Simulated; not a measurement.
**Run report: MoTe2, single-point calculation (part 1 of 2)**

The run: single-point calculation of MoTe2 (P-3m1, 3 atoms in the cell). Method and program: DFT PBE+U+J, scalar-relativistic, plane waves, PAW, U = 4 eV, J = 0.5 eV on Mo atom 1 d, spin-polarised.

The structure was built on a prototype by a generator; it need not be a known phase. It belongs to a series of runs on one base structure; here: natural orbitals of the symmetric run, filled by rank. Figures and captions count atoms from 1; the log counts them from 0 in places.

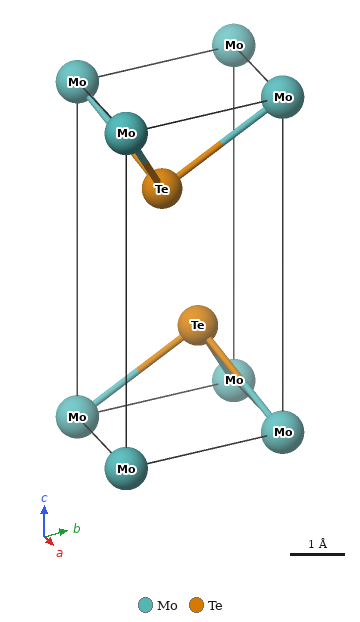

Fig. 1: The input geometry (ball-and-stick view of the cell of the calculation, seen slightly off an axis). An atom can appear more than once, as a periodic image. Near neighbours in the periodic cell (some may lie outside the picture): Mo has 6 Te at 2.84 Å; Te has 3 Mo at 2.84 Å.

Results in brief

```csv
quantity,value
outcome,converged
space group (tolerance 0.01 Å),P-3m1 (164)
electrons treated,46
free energy,−18913.0603 eV
Fermi energy,9.117 eV
gap on the k-point mesh,none (metallic)
net moment of the cell,2.42 μB
integrated absolute moment,3.45 μB
pressure,−0.26 GPa
largest force (length of the vector),0.099 eV/Å
hardware,"2 threads of Intel Xeon (Granite Rapids), 12 GiB of memory available, shared host"
wall time,7.2 s (CPU time 14 s)
peak memory,0.53 GiB
```

Notes

Warnings of the run: the typed occupations were not kept; the occupation matrices lower the symmetry.

The input
```yaml
crystal:
  lattice:
    - [4.02013195, 0.0, 0.0]
    - [-2.01006597, 3.48153639, 0.0]
    - [0.0, 0.0, 6.4853072]
  atoms:
    - { symbol: Mo, position: [0.0, 0.0, 0.0], spin: 2.0 }
    - { symbol: Te, position: [0.3333333333, 0.6666666667, 0.252] }
    - { symbol: Te, position: [0.6666666667, 0.3333333333, 0.748] }
basis:
  ecutwfc: 420
  ecutrho_ratio: 4
kpoints:
  mp_grid: { grid: [6, 6, 3] }
hamiltonian:
  xc: pbe
  hubbard:
    sites:
      - { site: 0, l: d, u: 4.0, j: 0.5, starting_ns: [{ spin: up, occupation_matrix: s0up }, { spin: down, occupation_matrix: s0down }] }
    occupation_matrices:
      s0up:
        matrix:
          - [0.97, 0.0, 0.0, 0.0, 0.0]
          - [0.0, 0.29686, 0.0, 0.0, -0.4317]
          - [0.0, 0.0, 0.02, 0.0, 0.0]
          - [0.0, 0.0, 0.0, 0.02, 0.0]
          - [0.0, -0.4317, 0.0, 0.0, 0.69314]
      s0down:
        matrix:
          - [0.02, 0.0, 0.0, 0.0, 0.0]
          - [0.0, 0.02, 0.0, 0.0, 0.0]
          - [0.0, 0.0, 0.02, 0.0, 0.0]
          - [0.0, 0.0, 0.0, 0.02, 0.0]
          - [0.0, 0.0, 0.0, 0.0, 0.02]
    ns_hold: { iters: 10 }
scf:
  occupations: { method: gaussian, width: 0.05 }
  lower_state_search: "off"
  max_iter: 150
output:
  forces: true
  stress: true
  eigenvalues: true
  populations: true
  hubbard: { sites: [{ site: 0, l: d }] }
  write_density: true
  write_potential: true
  elf: true
  volumetric_format: npy
magnetization:
  spin_polarized: true
```

Run as:
```bash
dft run input.yaml --threads 2 --pin off --max-ram 3072MiB --backend cpu --events-out ev --progress --plain --runs-dir out
```

Output
```
Warning: crystal.symmetry: narrowed to the stabiliser of the occupation matrices — unitary ops 12 → 4; lowered by the specified shell (site 0, l: d); largest admitted image defect 1.9e-9, smallest excluded 5.0e-1 — at a splitting's scale: the group the occupation matrices' own texture admits
Mo: projections on atomic orbitals take those of the free atom [Ar 3d10] 4s2 4p6 4d5 5s1, of charge +0.00 (hamiltonian.pseudopotentials.projection_atoms); the dataset's partial waves leave at most 6.0e-6 of an orbital's norm unspanned inside its sphere
Te: projections on atomic orbitals take those of the free atom [Kr] 4d10 5s2 5p4, of charge +0.00 (hamiltonian.pseudopotentials.projection_atoms); the dataset's partial waves leave at most 7.8e-6 of an orbital's norm unspanned inside its sphere
Engine: dft, x86_64-unknown-linux-gnu
Pseudopotentials: kind: paw
Pseudopotential: Mo, paw, valence charge 14, recommended cutoff 420 eV (normal), Mo.paw
Pseudopotential: Te, paw, valence charge 16, recommended cutoff 420 eV (normal), Te.paw
Functional definition: PBE
  parameter kappa = 0.804
  parameter beta = 0.06672455060314922
  exchange = pbe_x(kappa = kappa, mu = beta*pi^2/3)
  correlation = pbe_c(beta = beta)
Crystal: 3 atoms, lattice volume = 90.770 Å³
Basis set: ecut = 420 eV, 1785 PW (Γ), exchange–correlation on 54×54×90 points (8 copies of the dense FFT grid, shifted against one another)
Bands: 29, of which v1, the nominal top of the filled ones, is band 23 counted from 1 (22 counted from 0)
Symmetry: 4 space group operations
k-points: 34 of 108
Non-local potential: Mo, projectors of the file, l = 0: 3, l = 1: 2, l = 2: 2, l = 3: 1
Non-local potential: Te, projectors of the file, l = 0: 2, l = 1: 2, l = 2: 2, l = 3: 2
PAW form: soft (Blöchl's): semilocal exchange-correlation on the pseudo side does not see the compensation charge
PAW one-centre angular grid: Mo, 590 points (default); XC on 64 Gauss nodes
PAW one-centre angular grid: Te, 590 points (default); XC on 64 Gauss nodes
Initial density: superposition of atomic densities (chi_scale 0.1, normalization cell)
Starting moments: Σ|m| = 2 μB on 1 of 3 sites
Initial wavefunctions: pseudopotential atomic-orbital guess
Functional: x = pbe(κ = 0.804, μ = 0.2195149727645171), c = pbe(β = 0.06672455060314922)
SCF iter   1: F=—  HF=-18912.262251 eV  |F-HF|=—  |Δ(HF+E_count)|=         —  Δρ=5.76e-2 (↑5.76e-2 ↓3.24e-2)  dr2=1.16e1  dr2_m=5.64e-1  M=2.000 μB ∫|m|=2.046 μB  β_m=0.30  ethr=3.10e-3  ⟨swp⟩=6.3  Hψ=8568  notcnv=0
preconditioner: auto → Resta (q_TF=auto, 2.436 Å⁻¹)  ε∞=5.0  [insulator: Δε(μ)=0.653 eV  Ē_g=8.275 eV  σ=0.050 eV  W_gap=1.00  n_scr=22 (ndim 8)  ℏωp=16.5 eV  f_vac=0.018  D(μ)=0.00/eV (n_scr^D=0)  ε∞_Penn≈5.0]
spin=Collinear: Resta preconditioning applied to the charge; magnetization (m = ρ↑ − ρ↓) channel mixes plain (no charge-response kernel on spin).
SCF iter   2: F=—  HF=-18910.448272 eV  |F-HF|=—  |Δ(HF+E_count)|=    1.81e0  Δρ=2.59e-2 (↑2.59e-2 ↓2.06e-2)  dr2=1.35e0  dr2_m=2.27e-1  M=2.065 μB ∫|m|=2.189 μB  β_m=1.00  ethr=3.10e-3  ⟨swp⟩=3.0  Hψ=3821  notcnv=0  defer=89
preconditioner: auto → Kerker (q_TF=auto, 2.436 Å⁻¹)  [metal: Δε(μ)=0.038 eV  Ē_g=7.714 eV  σ=0.050 eV  W_gap=0.37  n_scr=22 (ndim 8)  ℏωp=16.5 eV  f_vac=0.021  D(μ)=1.17/eV (n_scr^D=2)]
spin=Collinear: Kerker preconditioning applied to the charge; magnetization (m = ρ↑ − ρ↓) channel mixes plain (no charge-response kernel on spin).
SCF iter   3: F=—  HF=-18910.584616 eV  |F-HF|=—  |Δ(HF+E_count)|=   1.36e-1  Δρ=1.49e-2 (↑1.49e-2 ↓8.17e-3)  dr2=9.00e-1  dr2_m=4.84e-2  M=2.238 μB ∫|m|=2.559 μB  β_m=1.00  ethr=2.94e-3  ⟨swp⟩=2.5  Hψ=3359  notcnv=0  defer=83
SCF iter   4: F=—  HF=-18910.884952 eV  |F-HF|=—  |Δ(HF+E_count)|=   3.00e-1  Δρ=2.61e-2 (↑2.61e-2 ↓1.28e-2)  dr2=2.77e0  dr2_m=4.74e-2  M=2.025 μB ∫|m|=2.295 μB  β_m=0.30  ethr=1.96e-3  ⟨swp⟩=3.0  Hψ=3705  notcnv=0  defer=72
SCF iter   5: F=—  HF=-18910.534503 eV  |F-HF|=—  |Δ(HF+E_count)|=   3.50e-1  Δρ=8.73e-3 (↑8.73e-3 ↓2.25e-3)  dr2=2.48e-1  dr2_m=1.29e-2  M=2.241 μB ∫|m|=2.665 μB  β_m=1.00  ethr=1.96e-3  ⟨swp⟩=3.1  Hψ=3262  notcnv=0  defer=82
SCF iter   6: F=—  HF=-18910.521260 eV  |F-HF|=—  |Δ(HF+E_count)|=   1.32e-2  Δρ=4.66e-3 (↑4.66e-3 ↓2.19e-3)  dr2=1.09e-1  dr2_m=1.57e-3  M=2.241 μB ∫|m|=2.728 μB  β_m=1.00  ethr=5.39e-4  ⟨swp⟩=1.6  Hψ=2434  notcnv=0  defer=81
SCF iter   7: F=—  HF=-18910.512385 eV  |F-HF|=—  |Δ(HF+E_count)|=   8.87e-3  Δρ=1.40e-3 (↑1.40e-3 ↓1.13e-3)  dr2=1.30e-2  dr2_m=1.04e-4  M=2.240 μB ∫|m|=2.730 μB  β_m=0.30  ethr=2.37e-4  ⟨swp⟩=2.0  Hψ=2205  notcnv=0  defer=81
Mixer restart at iter 7: flushing history
spin-set hold released at iteration 7 (site moments contracting): the magnetisation degrees of freedom join the quasi-Newton model from the next iteration; the mixer history was flushed
SCF iter   8: F=—  HF=-18910.512038 eV  |F-HF|=—  |Δ(HF+E_count)|=   3.48e-4  Δρ=6.49e-4 (↑5.99e-4 ↓6.49e-4)  dr2=2.35e-3  dr2_m=7.03e-5  M=2.239 μB ∫|m|=2.722 μB  β_m=0.43  ethr=2.83e-5  ⟨swp⟩=1.1  Hψ=1897  notcnv=0  defer=81
SCF iter   9: F=—  HF=-18910.512866 eV  |F-HF|=—  |Δ(HF+E_count)|=   8.28e-4  Δρ=3.57e-4 (↑3.57e-4 ↓3.09e-4)  dr2=5.07e-4  dr2_m=3.04e-5  M=2.238 μB ∫|m|=2.718 μB  β_m=0.67  ethr=5.10e-6  ⟨swp⟩=1.7  Hψ=2049  notcnv=0  defer=81
SCF iter  10: F=—  HF=-18910.513205 eV  |F-HF|=—  |Δ(HF+E_count)|=   3.40e-4  Δρ=1.01e-4 (↑1.01e-4 ↓1.01e-4)  dr2=1.58e-4  dr2_m=2.51e-7  M=2.238 μB ∫|m|=2.718 μB  β_m=0.84  ethr=1.10e-6  ⟨swp⟩=2.1  Hψ=2694  notcnv=0  defer=81
SCF iter  11: F=—  HF=-18910.513254 eV  |F-HF|=—  |Δ(HF+E_count)|=   4.88e-5  Δρ=6.05e-5 (↑5.39e-5 ↓6.05e-5)  dr2=3.03e-5  dr2_m=9.42e-8  M=2.238 μB ∫|m|=2.717 μB  β_m=0.22  ethr=3.43e-7  ⟨swp⟩=2.5  Hψ=3247  notcnv=0  defer=81
Mixer restart at iter 11: flushing history
SCF iter  12: F=—  HF=-18910.563267 eV  |F-HF|=—  |Δ(HF+E_count)|=         —  Δρ=5.12e-4 (↑5.12e-4 ↓1.51e-4)  dr2=1.08e-3  dr2_m=3.55e-5  M=2.240 μB ∫|m|=2.729 μB  β_m=0.84  ethr=6.59e-8  ⟨swp⟩=2.0  Hψ=2284  notcnv=0  defer=81
SCF iter  13: F=—  HF=-18912.977406 eV  |F-HF|=—  |Δ(HF+E_count)|=    2.41e0  Δρ=2.20e-2 (↑2.20e-2 ↓8.63e-3)  dr2=2.04e0  dr2_m=5.28e-2  M=2.424 μB ∫|m|=3.119 μB  β_m=0.03  ethr=6.59e-8  ⟨swp⟩=5.1  Hψ=5349  notcnv=0  defer=81
SCF iter  14: F=—  HF=-18912.975039 eV  |F-HF|=—  |Δ(HF+E_count)|=   2.37e-3  Δρ=2.11e-2 (↑2.11e-2 ↓8.13e-3)  dr2=1.87e0  dr2_m=5.03e-2  M=2.425 μB ∫|m|=3.126 μB  β_m=0.05  ethr=6.59e-8  ⟨swp⟩=3.1  Hψ=4624  notcnv=0  defer=72
SCF iter  15: F=—  HF=-18912.925032 eV  |F-HF|=—  |Δ(HF+E_count)|=   5.00e-2  Δρ=1.90e-2 (↑1.90e-2 ↓6.92e-3)  dr2=1.47e0  dr2_m=4.32e-2  M=2.426 μB ∫|m|=3.143 μB  β_m=0.05  ethr=6.59e-8  ⟨swp⟩=3.9  Hψ=5002  notcnv=0  defer=72
SCF iter  16: F=—  HF=-18912.826252 eV  |F-HF|=—  |Δ(HF+E_count)|=   9.88e-2  Δρ=1.45e-2 (↑1.45e-2 ↓4.67e-3)  dr2=8.04e-1  dr2_m=2.92e-2  M=2.394 μB ∫|m|=3.145 μB  β_m=0.18  ethr=6.59e-8  ⟨swp⟩=4.0  Hψ=5882  notcnv=0  defer=72
SCF iter  17: F=—  HF=-18912.862369 eV  |F-HF|=—  |Δ(HF+E_count)|=   3.61e-2  Δρ=9.42e-3 (↑9.42e-3 ↓1.06e-3)  dr2=1.94e-1  dr2_m=1.98e-2  M=2.378 μB ∫|m|=3.163 μB  β_m=0.42  ethr=6.59e-8  ⟨swp⟩=4.9  Hψ=6547  notcnv=0  defer=72
SCF iter  18: F=—  HF=-18913.027578 eV  |F-HF|=—  |Δ(HF+E_count)|=   1.65e-1  Δρ=4.51e-3 (↑4.51e-3 ↓2.60e-3)  dr2=1.51e-2  dr2_m=6.05e-3  M=2.408 μB ∫|m|=3.278 μB  β_m=0.71  ethr=6.59e-8  ⟨swp⟩=5.0  Hψ=6987  notcnv=0  defer=85
SCF iter  19: F=—  HF=-18913.057940 eV  |F-HF|=—  |Δ(HF+E_count)|=   3.04e-2  Δρ=1.16e-3 (↑1.16e-3 ↓9.20e-4)  dr2=1.80e-3  dr2_m=7.04e-4  M=2.425 μB ∫|m|=3.367 μB  β_m=0.75  ethr=6.59e-8  ⟨swp⟩=3.8  Hψ=5654  notcnv=0  defer=86
SCF iter  20: F=—  HF=-18913.059610 eV  |F-HF|=—  |Δ(HF+E_count)|=   1.67e-3  Δρ=5.98e-4 (↑5.98e-4 ↓4.24e-4)  dr2=6.28e-4  dr2_m=1.78e-4  M=2.426 μB ∫|m|=3.399 μB  β_m=0.87  ethr=6.59e-8  ⟨swp⟩=2.9  Hψ=4051  notcnv=0  defer=85
SCF iter  21: F=—  HF=-18913.060160 eV  |F-HF|=—  |Δ(HF+E_count)|=   5.50e-4  Δρ=1.78e-4 (↑1.78e-4 ↓1.15e-4)  dr2=9.90e-5  dr2_m=1.35e-5  M=2.425 μB ∫|m|=3.429 μB  β_m=0.94  ethr=6.59e-8  ⟨swp⟩=3.0  Hψ=3683  notcnv=0  defer=85
SCF iter  22: F=—  HF=-18913.060246 eV  |F-HF|=—  |Δ(HF+E_count)|=   8.60e-5  Δρ=3.62e-5 (↑3.62e-5 ↓2.40e-5)  dr2=3.35e-6  dr2_m=3.21e-7  M=2.425 μB ∫|m|=3.443 μB  β_m=0.97  ethr=6.59e-8  ⟨swp⟩=2.4  Hψ=3510  notcnv=0  defer=84
SCF iter  23: F=—  HF=-18913.060250 eV  |F-HF|=—  |Δ(HF+E_count)|=   3.45e-6  Δρ=1.02e-5 (↑1.02e-5 ↓1.02e-5)  dr2=8.53e-7  dr2_m=1.44e-8  M=2.425 μB ∫|m|=3.445 μB  β_m=0.98  ethr=7.27e-9  ⟨swp⟩=2.0  Hψ=3390  notcnv=0  defer=84
SCF iter  24: F=—  HF=-18913.060250 eV  |F-HF|=—  |Δ(HF+E_count)|=   4.57e-7  Δρ=5.55e-6 (↑5.55e-6 ↓4.16e-6)  dr2=1.46e-7  dr2_m=6.54e-9  M=2.425 μB ∫|m|=3.445 μB  β_m=0.99  ethr=1.85e-9  ⟨swp⟩=2.9  Hψ=3222  notcnv=0  defer=84
SCF iter  25: F=-18913.060250 eV  HF=-18913.060250 eV  |F-HF|=1.05e-8  |Δ(HF+E_count)|=   1.46e-7  Δρ=3.20e-6 (↑3.20e-6 ↓1.63e-6)  dr2=1.79e-8  dr2_m=3.20e-9  M=2.425 μB ∫|m|=3.445 μB  ethr=2.17e-10  ⟨swp⟩=14.3  Hψ=12782  notcnv=0
WARN: hamiltonian.hubbard: on 1 of 2 specified blocks the occupation matrix of this SCF's result fails the test of the specified filling. At site 0 ↑ (sites count from 0 in the list of atoms of the cell that this SCF solves) the least filled combination of the orbitals specified full has occupation 0.956, and the fullest combination of the orbitals specified empty has occupation 0.956; the filling counts as kept where the first is at least 0.75 and exceeds the second by more than 0.25. The state of this SCF's result may not hold the specified filling, though these bounds can also misjudge a state that does. This warning does not say which state is lower in energy, or whether the specified filling is a self-consistent state at all; see hamiltonian.hubbard.sites[].starting_ns, Limitations, and scf.initial_density.shell_occupations in the input reference
SCF 1 converged in 25 iterations: F = -18913.060250 eV  dr2 = 1.79e-8
  greatest PAW one-centre occupation: 0.999 electrons in one spin orbital (limit 2), on the Mo atom at site 0 (counted from 0), in its partial waves of l = 0
```
